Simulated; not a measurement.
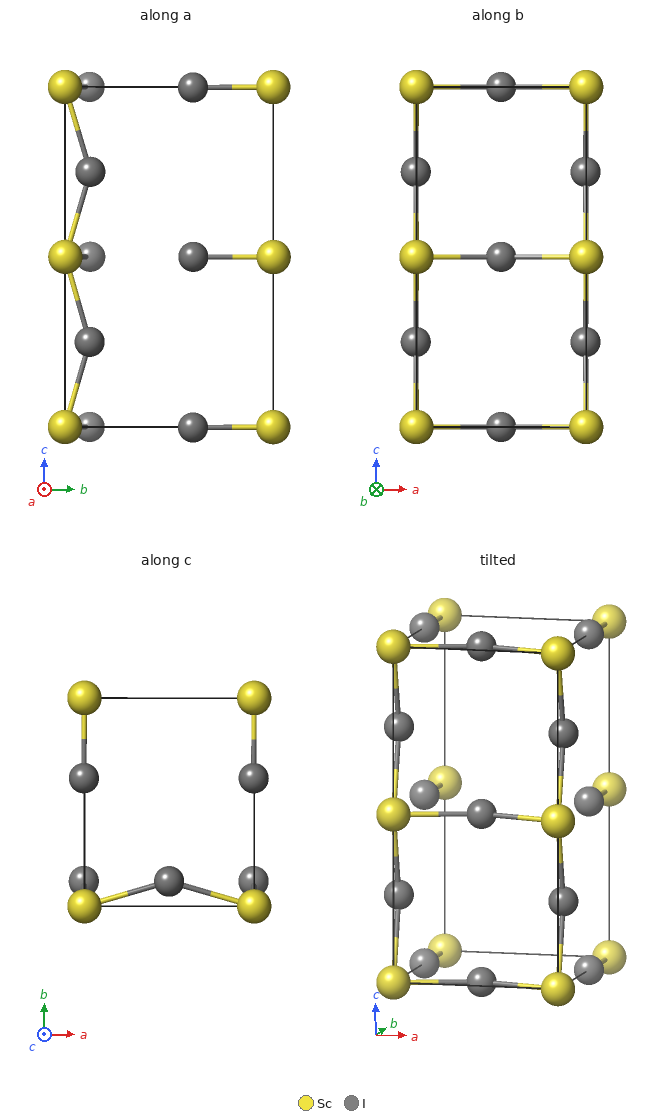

Shown here is a ball-and-stick view of the crystal, taken along the a axis, along the b axis, along the c axis and slightly off an axis. Thin lines show the unit cell, with boundary atoms drawn in all their periodic places.

Lattice parameters: a = 5.5662 Å, b = 6.8293 Å, c = 11.1491 Å, α = 90.052°, β = 90.019°, γ = 90.026°.

Record the structure as a CIF in P1 with every atom of the cell, with free fractional coordinates to two decimals.

```cif
data_structure
_symmetry_space_group_name_H-M 'P 1'
_symmetry_Int_Tables_number 1
_cell_length_a 5.5662
_cell_length_b 6.8293
_cell_length_c 11.1491
_cell_angle_alpha 90.052
_cell_angle_beta 90.019
_cell_angle_gamma 90.026
_cell_volume 423.81
loop_
_atom_site_label
_atom_site_type_symbol
_atom_site_fract_x
_atom_site_fract_y
_atom_site_fract_z
_atom_site_occupancy
Sc1 Sc 0.00 0.00 0.00 1
Sc2 Sc 0.00 0.00 0.50 1
I1 I 0.00 0.12 0.25 1
I2 I 0.00 0.12 0.75 1
I3 I 0.00 0.62 0.50 1
I4 I 0.00 0.61 0.00 1
I5 I 0.50 0.12 0.00 1
I6 I 0.50 0.12 0.50 1
```

Origin of the cell: a random cell made by a generator, so it need not be a real form of the compound. The picture shows the end point of a geometry optimisation with DFT PBE, scalar-relativistic, plane waves, PAW.

Time and hardware: the PBE cell relaxation behind this (8 atoms in its input) took 91 s (wall time) on one thread of Arm Neoverse V2, with a peak memory of 0.63 GiB. Command: `dft run input.yaml --threads 1 --pin off --max-ram 2048MiB --backend cpu --events-out ev --progress --plain --runs-dir out`. The host was shared with other jobs. The program was a development build.
